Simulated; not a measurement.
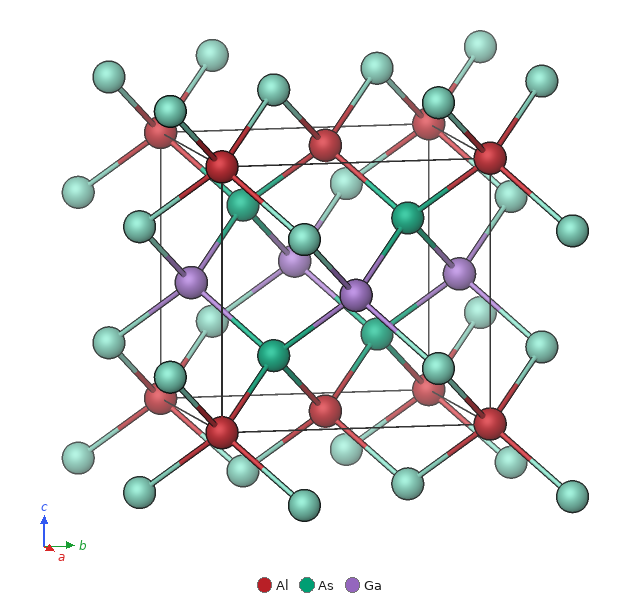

Crystal structure, ball-and-stick style, seen slightly off an axis. The conventional unit cell is outlined; an atom on or near a face, edge or corner is repeated at each equivalent position. Periodic images bonded to atoms of the box are shown as well, in fainter colours.

AlGaAs$_{2}$, space group C222 (No. 21), a = 5.536 Å, b = 5.821 Å, c = 5.662 Å, α = 90.00°, β = 90.00°, γ = 90.00°. Origin of the cell: a structure type filled with these elements by a generator (whether the compound takes this form wasn't checked). The cell was then strained or its atoms displaced on purpose. An electronic-structure calculation with the program was run on it.

This one geometry was computed with an electronic-structure code (DFT, plane waves, PAW) at three levels of theory: PBE, HSE06 and r2SCAN. It was relaxed with r2SCAN and then strained.

### Which level gives the highest pressure at this volume, and what does that say about its equilibrium volume?

Highest: PBE (2.3 GPa), which points to the largest equilibrium volume. Lowest, with the smallest volume: HSE06 (0.5 GPa) and r2SCAN (0.0 GPa). Levels within 0.5 GPa of each other can't be told apart.

### How does the band gap change with the level of theory?

PBE: a gap of 0.93 eV, indirect, though the smallest direct gap is only 6 meV larger; r2SCAN: a gap of 1.31 eV, indirect; HSE06: a gap of 1.70 eV, indirect.

### Collect the results in a table.

| level | cutoff (eV) | k-mesh of the run's cell | gap (eV) | pressure (GPa) |
| --- | --- | --- | --- | --- |
| PBE | 420 | 6×6×4 | 0.93 | 2.3 |
| HSE06 | 420 | 4×4×4 | 1.70 | 0.5 |
| r2SCAN | 500 | 6×6×4 | 1.31 | 0.0 |

Gaps are taken on the k-mesh, the band path or extra points of each run.

Wall-clock times with 4 atoms in the input: PBE single point, 6.3 s; r2SCAN single point, 14 s; HSE06 single point, 1.7 min. They ran on 4 threads of Arm Neoverse N1. Launch command: `dft run input.yaml --threads 4 --pin off --max-ram 3686MiB --backend cpu --events-out ev --progress --plain --runs-dir out`. Each time covers all that its run computed. The hosts were shared, so the times are rough. The program was a development build.
